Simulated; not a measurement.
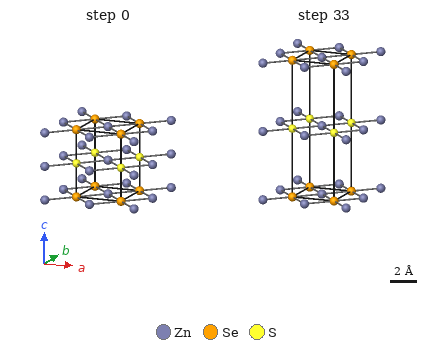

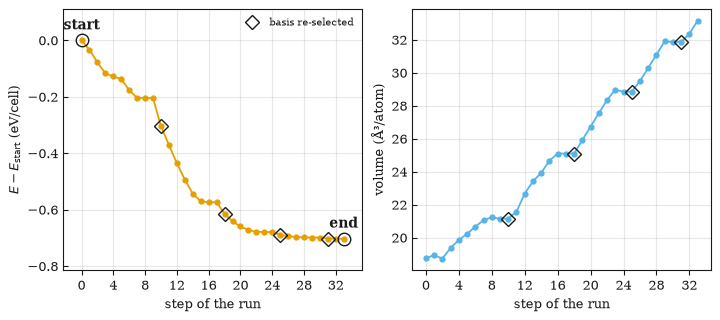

First and last geometry of a relaxation of solid Zn$_{2}$SeS (a generated structure, set up in P4/mmm), with the history of the run. The picture is a ball-and-stick view of the cell of the calculation, seen slightly off an axis.

Computed with DFT PBE, scalar-relativistic, plane waves, PAW.

Input
```yaml
crystal:
  lattice:
    - [3.743002853, 0.0, 0.0]
    - [0.0, 3.743002853, 0.0]
    - [0.0, 0.0, 5.3563363983]
  atoms:
    - { symbol: Zn, position: [0.5, 0.5, 0.5] }
    - { symbol: Zn, position: [0.5, 0.5, 0.0] }
    - { symbol: Se, position: [0.0, 0.0, 0.0] }
    - { symbol: S, position: [0.0, 0.0, 0.5] }
basis:
  ecutwfc: 420
kpoints:
  mp_grid: { grid: [12, 12, 10] }
hamiltonian:
  xc: pbe
scf:
  occupations: { method: gaussian, width: 0.1 }
output:
  forces: true
  stress: true
  eigenvalues: true
  write_density: true
  write_potential: true
  elf: true
  volumetric_format: npy
relax:
  adjacent_minimum: "off"
  f_tol: 0.01
  max_steps: 80
  cell: { stress_tol: 0.05 }
```

Run as
```bash
dft run input.yaml --threads 1 --pin off --max-ram 2560MiB --backend cpu --events-out ev --progress --plain --runs-dir out
```

Question: What do the curves and the structures tell?

Answer: The run was cut off at its time limit before the relaxation converged, so the last structure is only a point on the way. Over 29 accepted moves (33 points after the start) the energy falls by 0.702 eV per cell of the calculation. All forces vanish by symmetry, so only the cell relaxes. Pressure: 0.56 GPa at the start and 0.01 GPa at the end. At 4 points the geometry stayed and the basis and grid were re-selected for the new cell (energy shift of 0.100 eV per cell of the calculation at most each time). No atom moves by more than 0.005 Å relative to the cell. The volume changes by +76.8 %, with a = b 3.743 → 3.490 Å (−6.8 %), c 5.356 → 10.891 Å (+103.3 %). Some distances before and after: Se3–S4 2.678 → 5.446 Å, Zn2–Se3 2.647 → 2.468 Å, Zn1–S4 2.647 → 2.468 Å. The space group stays P4/mmm (No. 123).

Limits of the set-up: without a dispersion correction the spacing of layers or molecules that only dispersion holds together is unreliable.

The PBE cell relaxation behind this (4 atoms in its input) was stopped at its time limit after 12 min of wall time on one thread of Intel Xeon Platinum 8488C (Sapphire Rapids), with a peak memory of 0.76 GiB. The host was shared with other jobs. The program was a development build.
